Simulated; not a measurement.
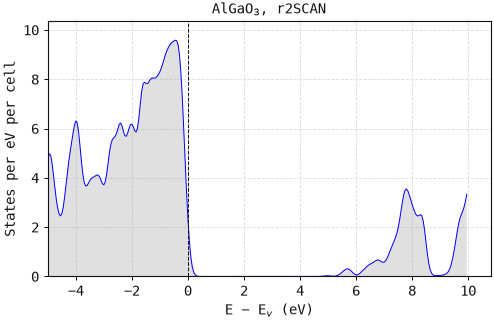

Density of states. Energies are counted from the top of the valence band. The curve is built from the levels of the k mesh with Gaussians 0.3 eV wide, which also blur the band edges.

Structure: AlGaO$_{3}$, space group R32 (No. 155), 10 atoms in the cell, corundum host type.

Computed with an electronic-structure code: DFT, r2SCAN, plane waves, PAW, no spin polarisation, 6×6×6 k mesh, 500 eV cutoff.

**Is there a gap at the Fermi level, and how wide?**

There is a gap; over the k points computed it is 4.96 eV (indirect; the smallest direct gap is 5.11 eV).

Run time: the r2SCAN single point behind this (10 atoms in its input) took 15 s (wall time) on 2 threads of AMD EPYC 7R13 (Zen 3), with a peak memory of 0.77 GiB. The machine was shared with other jobs. The program was a development build.
